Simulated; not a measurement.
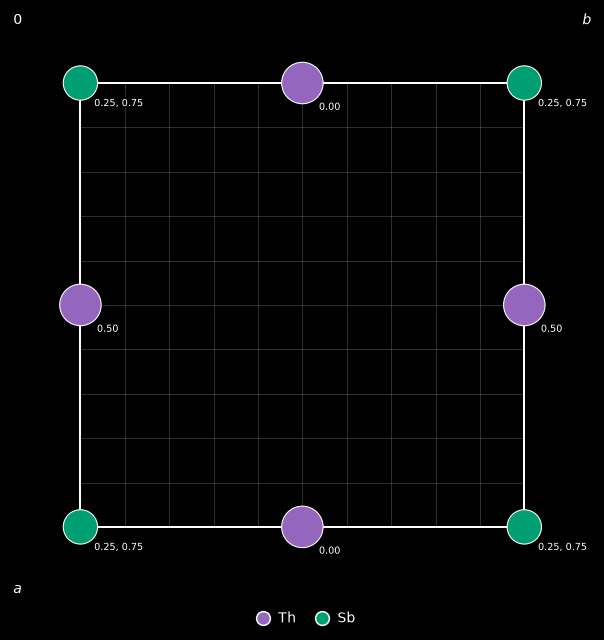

Plan of a unit cell projected along c (a down the page, b across); the numbers are heights as fractions of c, and atoms on the cell's edges are repeated. The grid marks tenths of a and b. Source: coordinates from a relaxation at fixed volume with the program, DFT PBEsol, scalar-relativistic, plane waves, PAW; the starting structure was generated, so it need not be a known form of this composition. The drawing is computed from the coordinates (standard cell, symmetry found to 0.002 Å).

a = 4.558 Å, b = 4.558 Å, c = 8.551 Å, α = 90.00°, β = 90.00°, γ = 90.00°.

Q: What does the cell contain?

A: 2 Th, 2 Sb: ThSb, Z = 2.

Q: Give the fractional coordinates of all atoms, to two places.

A:
```json
{"atom": "Th", "x": "0.00", "y": "0.50", "z": "0.00"}
{"atom": "Th", "x": "0.50", "y": "0.00", "z": "0.50"}
{"atom": "Sb", "x": "0.00", "y": "0.00", "z": "0.25"}
{"atom": "Sb", "x": "0.00", "y": "0.00", "z": "0.75"}
```

A run of the PBEsol fixed-volume relaxation behind this (4 atoms in its input) took 25 s on 4 threads of Arm Neoverse N1, with a peak memory of 0.61 GiB. The host was shared with other jobs. The program was a development build.
